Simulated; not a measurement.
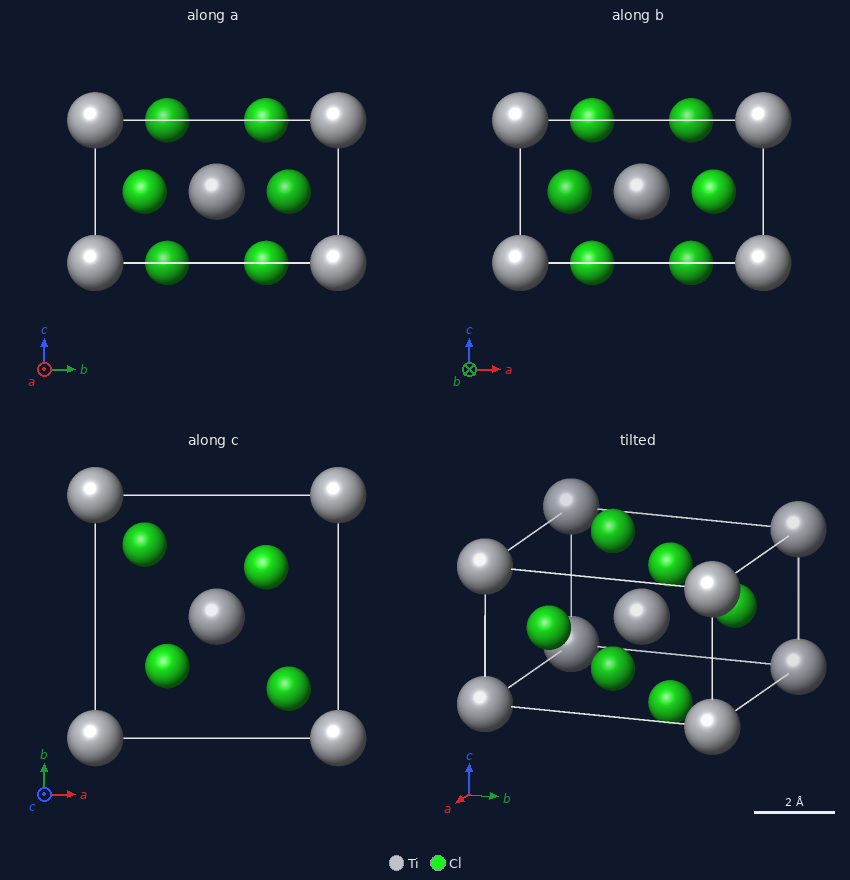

Structure drawing (spheres-only), viewed along the a axis, along the b axis, along the c axis and slightly off an axis. The box is the conventional unit cell; atoms on or close to its faces, edges and corners are drawn wherever they repeat.

Lattice parameters: a = 6.086 Å, b = 6.086 Å, c = 3.572 Å, α = 90.00°, β = 90.00°, γ = 90.00°.

Express the structure as a table of Wyckoff sites, with free fractional coordinates to two decimals.

Space group P4_2/mnm (No. 136).
| atom | site | x | y | z |
| --- | --- | --- | --- | --- |
| Ti | 2a | 0.00 | 0.00 | 0.00 |
| Cl | 4f | 0.30 | 0.30 | 0.00 |

Starting structure: a structure type filled with these elements by a generator (whether the compound takes this form wasn't checked). The final geometry of a relaxation with the program, DFT PBE, scalar-relativistic, plane waves, PAW is shown.

The PBE cell relaxation behind this (6 atoms in its input) took 5.3 min of wall time on one thread of Arm Neoverse V1, with a peak memory of 0.75 GiB. The host was shared with other jobs. The program was a development build.
